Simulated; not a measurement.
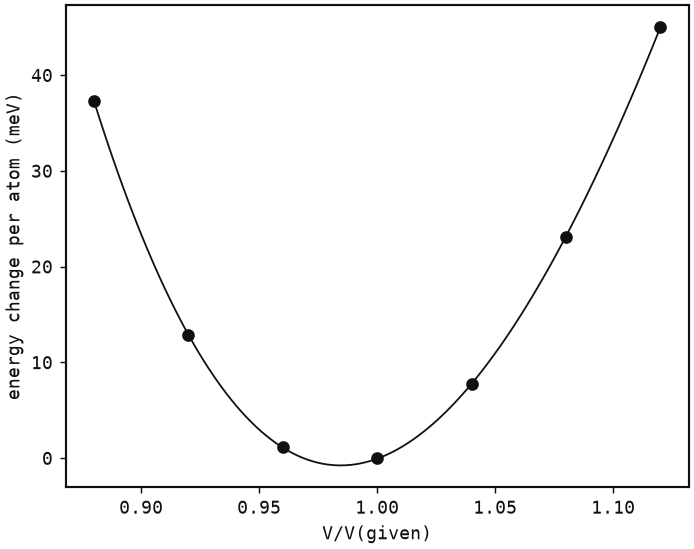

The picture above shows the energy change per atom against V/V(given).

Calculation: plane-wave DFT, scalar-relativistic PAW made under PBE with cores redone for the functional, no dispersion; the given relaxed cell is scaled uniformly, energy at zero smearing counts from the unscaled cell, pressure at the given Fermi-Dirac smearing is positive in compression. Level: PBE, no spin polarisation.

Question: For which of these solids was it computed?
A. Co, Fd-3m (No. 227), 14.9 Å³/atom
B. As, Fd-3m (No. 227), 28.6 Å³/atom
C. Rh, Fd-3m (No. 227), 21.0 Å³/atom
D. La, Fm-3m (No. 225), 37.3 Å³/atom

Answer: D, La: energy change per atom from 0.00 meV to 45.04 meV, V0 36.74 Å³/atom, B0 25.3 GPa. The others give: Co, energy change per atom from 0 meV to 105 meV, V0 14.87 Å³/atom, B0 133 GPa; Rh, energy change per atom from 0 meV to 149 meV, V0 20.91 Å³/atom, B0 130 GPa; As, energy change per atom from 0.00 meV to 70.03 meV, V0 28.55 Å³/atom, B0 46.2 GPa.

For Co, limits of the calculation: held non-magnetic: a magnetic state may lie lower.

Time and hardware: 28 timed runs behind this (PBE equation of state) took 1.9 to 5.9 s of wall time each (median 3.4 s), on one thread of Intel Xeon Platinum 8259CL (Skylake/Cascade Lake). The hosts were shared, and the program was a development build.
